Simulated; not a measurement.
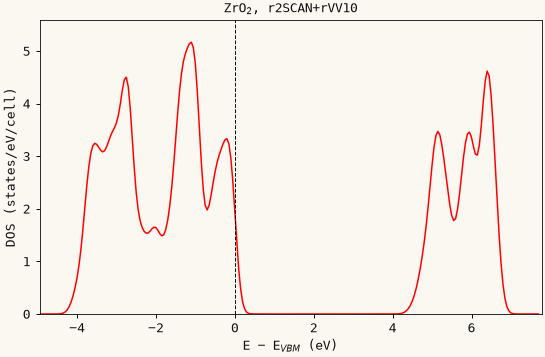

Write a caption that states what the plot shows.

Density of states of ZrO$_{2}$, space group P-3m1 (No. 164), 3 atoms in the cell, ZrS2-164 type type. Level of theory: DFT, r2SCAN+rVV10, plane waves, PAW, no spin polarisation, 12×12×6 k mesh, 500 eV cutoff. Energies are counted from the top of the valence band. The curve is built from the levels of the k mesh with Gaussians 0.3 eV wide, which also blur the band edges.

There is a gap; over the k points computed it is 4.40 eV (indirect; the smallest direct gap is 4.85 eV). The upper group of valence states starts about 4.2 eV under the valence-band top, with a gap beneath it; it holds about 12 electrons a cell.

The r2SCAN+rVV10 single point behind this (3 atoms in its input) took 6.8 s of wall time on 2 threads of Arm Neoverse V2, with a peak memory of 0.5 GiB. The host was shared with other jobs. The program was a development build.
